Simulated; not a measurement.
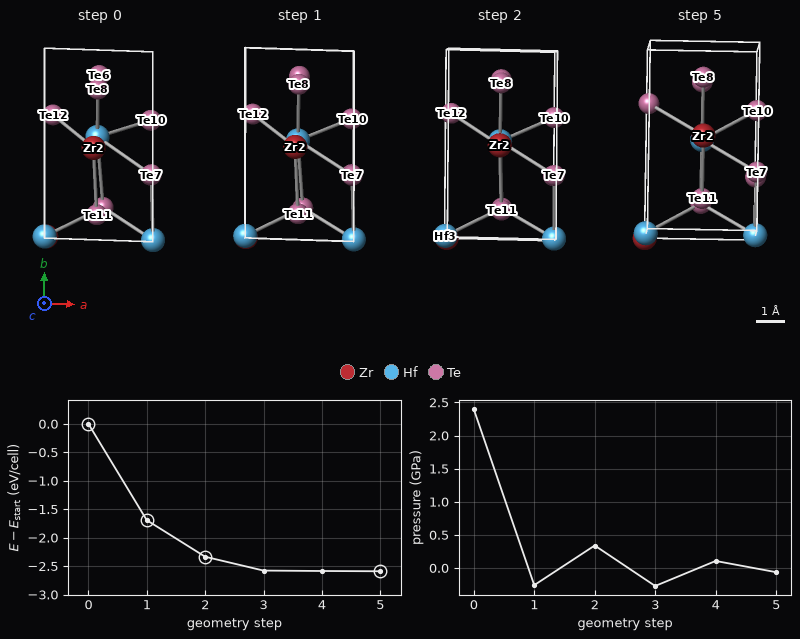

Frames of a relaxation of crystalline HfZrTe₄ (a generated structure, set up in P1) (coarse preliminary run), marked on the history of the run. Style: ball-and-stick. Shown: the cell of the calculation, along the c axis.

Theory: DFT PBE, scalar-relativistic, plane waves, PAW. (plane-wave cutoff 420 eV; k-point mesh 6 × 4 × 2; occupations gaussian; smearing width 0.2 eV; no spin polarisation; cell and atoms relaxed; force threshold 0.025 eV/Å; at most 60 steps)

**Describe the path.**

The run was cut off at its time limit before it had confirmed the relaxation, so the last structure need not be the relaxed one. Over 5 geometry steps the energy falls by 2.589 eV per cell of the calculation. Largest force component: 6.3 eV/Å at the start, 0.074 eV/Å at the end. The pressure goes from 2.40 to −0.06 GPa. The largest move relative to the cell is that of a Te atom, 0.42 Å roughly along [−3 1 1]. Largest moves by element: Te 0.42 Å, Hf 0.28 Å, Zr 0.25 Å. The volume changes by −0.5 %, with a 3.944 → 3.982 Å (+1.0 %), b 6.911 → 6.846 Å (−0.9 %), c 14.489 → 14.397 Å (−0.6 %), α 91.8° → 89.0°, β 91.0° → 90.2°, γ 91.9° → 90.1°. Some distances before and after: Hf–Te 2.336 → 2.883 Å, Te–Zr 3.349 → 2.925 Å, Te–Zr 3.284 → 2.914 Å, Te–Zr 3.265 → 2.914 Å. Bond angles that change, for instance: Te–Zr–Te 106.6° → 94.2°, Te–Zr–Te 73.6° → 85.5°, Te–Hf–Te 106.4° → 94.6°. The space group stays P1 (No. 1). From step 0 to 1: a Te atom moves most (0.19 Å), volume +0.6 %, energy −1.692 eV per cell of the calculation. From step 1 to 2: a Te atom moves most (0.20 Å), volume −2.2 %, energy −0.641 eV per cell of the calculation. From step 2 to 5: a Te atom moves most (0.18 Å), volume +1.1 %, energy −0.255 eV per cell of the calculation.

| step | E − E(0), meV/atom | largest force component, eV/Å | pressure, GPa | volume, Å³/atom |
| --- | --- | --- | --- | --- |
| 0 | 0.00 | 6.3447 | 2.40 | 32.874 |
| 1 | -141.01 | 1.4600 | -0.26 | 33.082 |
| 2 | -194.47 | 0.9074 | 0.34 | 32.349 |
| 3 | -214.74 | 0.0922 | -0.27 | 32.715 |
| 4 | -215.36 | 0.1191 | 0.11 | 32.698 |
| 5 | -215.74 | 0.0740 | -0.06 | 32.703 |

Limits of the set-up: layers or molecules are held without a dispersion correction, so any spacing between them is unreliable.

Cost: the PBE cell relaxation behind this (12 atoms in its input) was stopped at its time limit after 9.6 min of wall time on 4 threads of Arm Neoverse N1, with a peak memory of 1.7 GiB. The command was `dft run input.yaml --threads 4 --pin off --max-ram 8192MiB --backend cpu --events-out ev --progress --plain --runs-dir out`. The host was shared, and the program was a development build.
